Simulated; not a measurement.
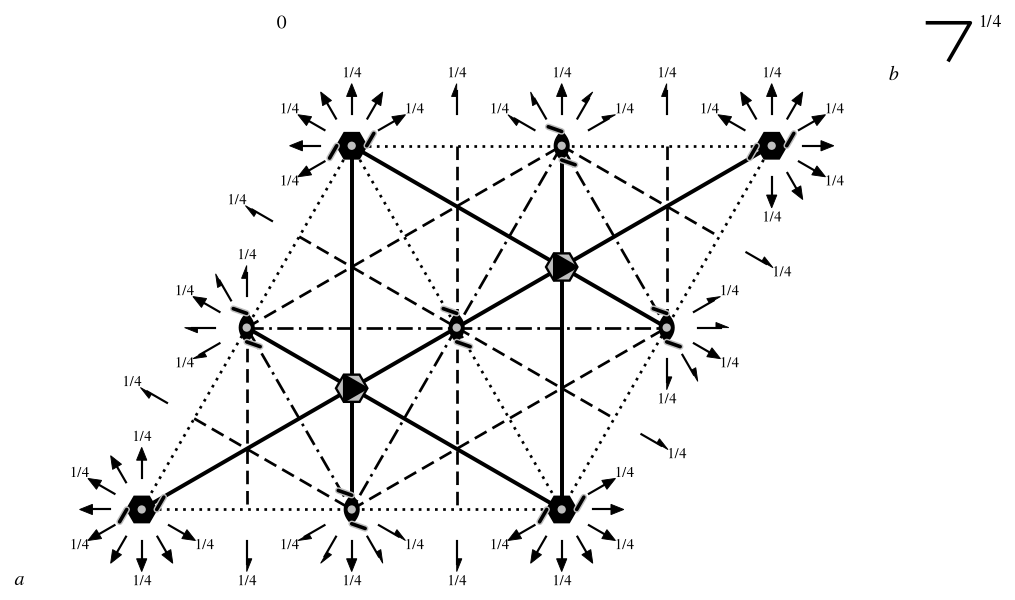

Symmetry elements of a space group, projected down c, computed from the operations of a computed or model structure of composition Ba, which need not be its known form.

Symbols follow the International Tables: origin at the upper left, the third axis towards the viewer; heavy, dashed, dotted, dash-dotted and dash-dot-dot lines are mirror, in-plane glide, out-of-plane glide, diagonal (n; with arrows d) and double (e) glide planes seen edge on; arrows at the rim are 2 (full head) and 2₁ (half head) axes in the plane; the corner sign is a plane parallel to the page; fractions are heights. Handed screw axes carry their printed symbol instead of tails.

Question: Give the Hermann–Mauguin symbol and number.

Answer: P6_3/mmc, No. 194; primitive hexagonal, point group 6/mmm, 24 general positions a cell.

Question: List the elements shown.

Answer: −6 axes along c at (1/3, 2/3), (2/3, 1/3); 6₃ axes along c at (0, 0); 2₁ axes along c at (0, 1/2), (1/2, 0), (1/2, 1/2); inversion centres at (0, 0), (0, 1/2), (1/2, 0), (1/2, 1/2); mirror planes holding c and [1 2 0] or [2 1 0] or [−1 1 0]; in-plane glide planes holding c and [1 2 0] or [2 1 0] or [−1 1 0]; c glide planes normal to a*, at x = 0; n glide planes normal to a*, at x = 1/2; c glide planes normal to b*, at y = 0; n glide planes normal to b*, at y = 1/2; c glide planes holding c and [1 1 0]; diagonal glide planes holding c and [1 1 0]; a mirror plane normal to c at height 1/4; 2 axes along [1 1 0] at height 0; 2 axes along [1 2 0] at height 1/4; 2 axes along [2 1 0] at height 1/4; 2 axes along [−1 1 0] at height 1/4; 2 axes along a at height 0; 2 axes along b at height 0; 2₁ axes along [1 1 0] at height 0; 2₁ axes along [1 2 0] at height 1/4; 2₁ axes along [2 1 0] at height 1/4; 2₁ axes along [−1 1 0] at height 1/4; 2₁ axes along a at height 0; 2₁ axes along b at height 0. Heights repeat every half period; positions are (a, b) fractions, modulo 1.

The revPBE relaxation behind this (2 atoms in its input) took 6.7 s (wall time) on 2 threads (processor not recorded). The program was a development build.
